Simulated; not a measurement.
**GaN: density, localisation and related maps**

```
Ga N
1.0
     2.04526    0.00000   -2.04526
    -2.04526    2.04526    0.00000
     4.25867    4.25867    4.25867
Ga N
3 3
Direct
  0.00000 0.00000 0.00000
  0.66667 0.33333 0.33333
  0.33333 0.66667 0.66667
  0.33333 0.66667 0.16667
  0.00000 0.00000 0.50000
  0.66667 0.33333 0.83333
```

Space group R-3m; started from the rocksalt prototype, which need not be the ambient phase; changed on purpose from its base cell (epitaxial 111 strain -3.0%); computed pressure about 14 GPa in this cell.

These are results of DFT, r2SCAN with spin-orbit coupling, plane waves, PAW, not measurements.

Core electrons are frozen (PAW), and the valence fields are smoothed inside the atomic spheres.

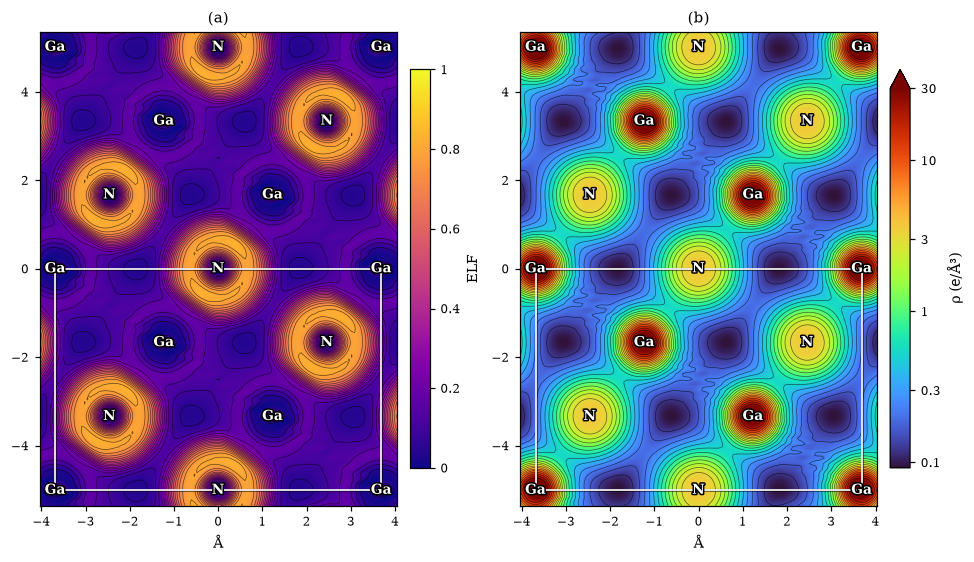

Figure 1. (a) ELF; (b) valence electron density on the (110) plane of the conventional cell.

**What do the fields say about this system?**

The plane passes through Ga and N nuclei.
Ga–N (2.07 Å): ρ is about 0.56 e/Å³ halfway; the ELF peaks at about 0.85 in the valence shell of N, 0.7 Å from its nucleus, and is about 0.40 at the midpoint.
Between the atoms the lowest density in this plane is 0.09 e/Å³.

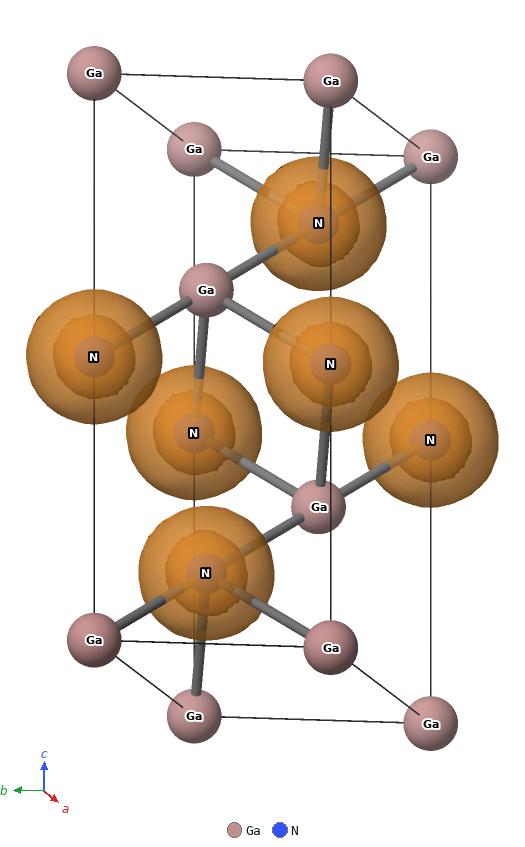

Figure 2. Isosurface of the electron localisation function at 0.75 (orange), seen at an oblique angle. Only the valence region is drawn (cores and ρ < 0.01 e/Å³ removed). Sticks mark near contacts.

**Identify the bonds, lone pairs and shells in this picture.**

The ELF exceeds this value in three regions wrapped around N (the valence shell of each), counted in one cell of 6 atoms. Regions shared between cells count once.

**Does the calculation make it a metal, or give it a gap?**

It is gapped, with a Kohn–Sham gap of 1.4 eV on the k-point mesh, an upper bound to the gap of this method.

Timing: the run behind this (2 atoms in its input) took 19 s of wall time on one NVIDIA H100 GPU, with 2 threads of AMD EPYC 7R13 (Zen 3). The host was shared, so the time is rough. The program was a development build.
